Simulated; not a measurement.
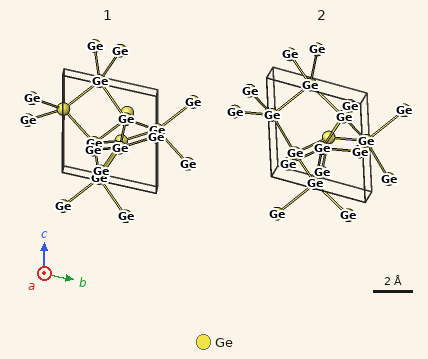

Two geometries of crystalline Ge (a generated structure, set up in R32) (coarse preliminary run), drawn at one scale. One is the start of a relaxation, the other its converged end. Style: ball-and-stick. Shown: the cell of the calculation, from a free direction.

Level of theory: DFT PBE, scalar-relativistic, plane waves, PAW. (plane-wave cutoff 420 eV; k-point mesh 6 × 6 × 6; occupations gaussian; smearing width 0.1 eV; no spin polarisation; cell and atoms relaxed; force threshold 0.04 eV/Å; at most 70 steps)

> Which of the two is the end point?

Structure 2 is the relaxed one. The largest moves relative to the cell, 0.76 Å, are those of Ge atoms. Cell: a = b = c 5.033 → 5.157 Å (+2.5 %), α 100.8° → 105.2°, β 100.8° → 105.2°, γ 100.8° → 105.2°. Volume −0.3 %. Some distances before and after: Ge–Ge 4.545 → 2.530 Å, Ge–Ge 2.351 → 3.629 Å, Ge–Ge 2.402 → 2.547 Å, Ge–Ge 2.412 → 2.519 Å. Near contacts open: Ge–Ge (2.35 → 3.63 Å). Among the angles between lasting bonds that change: Ge–Ge–Ge 149.5° → 119.7°, Ge–Ge–Ge 137.5° → 156.3°, Ge–Ge–Ge 120.0° → 110.9°. The space group stays R32 (No. 155). Over 11 accepted moves (13 points after the start) the energy falls by 388 meV per atom. Largest force component: 1.5 eV/Å at the start, 0.023 eV/Å at the end. The pressure goes from 12.08 to −0.07 GPa. The line search rejected the trial step at point 10 of the run, counted from 0. The SCF was repeated once at an unchanged geometry on a basis and grid sized afresh for the cell, which shifted the energy by 0.3 meV per atom at most. Cost: 3.7 min on 1 thread of Arm Neoverse V2, on a shared host, peak memory 0.4 GiB.
